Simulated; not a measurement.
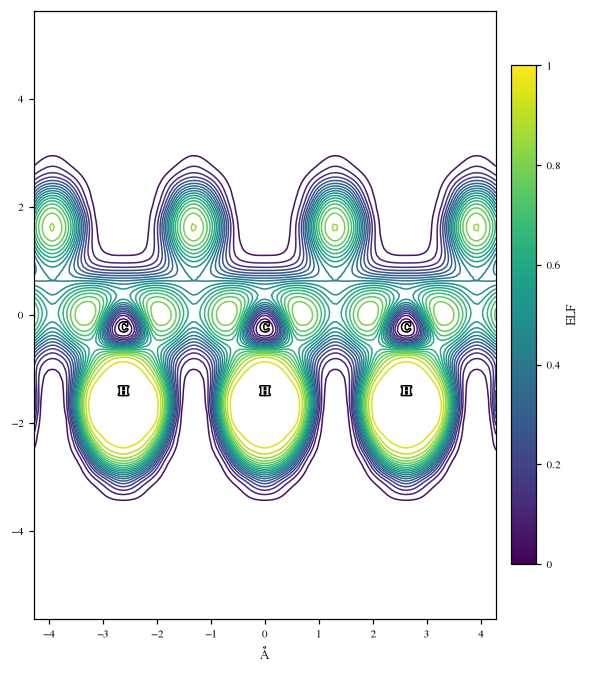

*HC (slab). Electron localisation function on the (010) plane of the calculation cell, a cut from vacuum to vacuum.*

Not relaxed (largest force 1.8 eV/Å).

Level of theory: DFT PBE+D3(BJ), scalar-relativistic, plane waves, PAW.

Question: What does the map show?

Answer: The plane passes through C and H nuclei.
Atoms just off the plane (C, 0.8 Å away) can leave unmarked features too.
C–H (1.18 Å): the ELF climbs to about 1 towards the hydrogen, as it does in any bond to H (a covalent bond by its length).

Question: Does the calculation make it a metal, or give it a gap?

Answer: It is gapped, with a Kohn–Sham gap of 3.4 eV on the k-point mesh, an upper bound to the gap of this method.

The PBE+D3(BJ) single point behind this (4 atoms in its input) took 3.9 s of wall time on one thread of Intel Xeon Platinum 8375C (Ice Lake), with a peak memory of 0.44 GiB. The host was shared, and the program was a development build.
